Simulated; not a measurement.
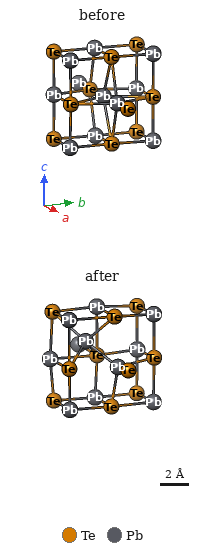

The structure of a defect cell of composition Te₃₂Pb₃₃ (cell charge +1) before (top) and after (bottom) a relaxation, at one scale.

The picture is a ball-and-stick view of the atoms within 5.0 Å of the atom that moves most (axes of the cell of the calculation (origin shifted)), seen slightly off an axis.

Level of theory: DFT, PBEsol, PAW, plane waves. Set-up: plane-wave cutoff 420 eV; k-point mesh 1 × 1 × 1; mesh shifted by (0.25, 0.25, 0.25); collinear spin; atoms relaxed in a fixed cell; force threshold 0.03 eV/Å; at most 80 steps.

Summarise the run.

A Pb atom moves most: 1.95 Å along [0 −1 1]. By element the largest moves are Pb 1.95 Å, Te 0.90 Å. The cell stays as it was. Among the contacts that change: Pb–Te 4.816 → 3.258 Å, Pb–Te 3.605 → 5.138 Å, Pb–Te 3.587 → 5.072 Å, Pb–Te 2.190 → 3.073 Å. New near contacts form: Pb–Te (4.82 → 3.26 Å). Bond angles that change, for instance: Te–Pb–Pb 178.7° → 76.2°, Te–Pb–Pb 178.1° → 115.9°, Pb–Te–Pb 178.4° → 124.8°. Over 16 geometry steps the energy falls by 8.920 eV per cell of the calculation. Largest force component: 15 eV/Å at the start, 0.022 eV/Å at the end.

Limits of the set-up: the cell is charged, on a uniform background, and energies carry no finite-size correction.

Timing: the run behind this (65 atoms in its input, 3 SCF iterations) took 64 s of wall time on one NVIDIA GB300 GPU, with 8 threads of Arm Neoverse V2. The command was `dft run in.yaml --threads 8 --pin off --max-ram 118750MiB --runs-dir r --events-out ev --progress --plain --backend cuda --devices 0,`. The host was shared with other jobs. The program was a development build.
